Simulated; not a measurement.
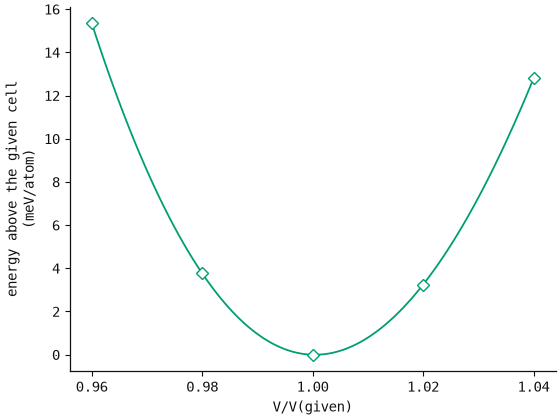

The plot gives the computed energy above the given cell against V/V(given).

Computed with an electronic-structure code: plane-wave density functional theory, PAW datasets, Gaussian smearing 0.05 eV: equation of state, the given cell scaled in volume with shape and atoms relaxed at each volume; third-order Birch-Murnaghan fit. Level: PBEsol, no spin polarisation.

> For which of these solids was it computed?
A. HfN, Pm-3m (No. 221), 10.9 Å³/atom
B. TlBiS₂, R-3m (No. 166), 26.1 Å³/atom
C. TiAs, F-43m (No. 216), 23.0 Å³/atom

A, HfN: energy above the given cell from 0.00 meV/atom to 15.35 meV/atom, V0 10.87 Å³/atom, B0 258 GPa. The others give: TiAs, energy above the given cell from 0.00 meV/atom to 9.98 meV/atom, V0 23 Å³/atom, B0 81 GPa; TlBiS₂, energy above the given cell from 0.00 meV/atom to 6.71 meV/atom, V0 26.14 Å³/atom, B0 47.2 GPa.

Wall time of the runs, where recorded: PBEsol single point (11 runs, 2 to 4 atoms), 1.2 to 33 s each; PBEsol fixed-volume relaxation (4 runs, 4 atoms), 27 to 28 s each. They ran on 4 threads (processor not recorded). Each time covers all that its run computed. The program was a development build.
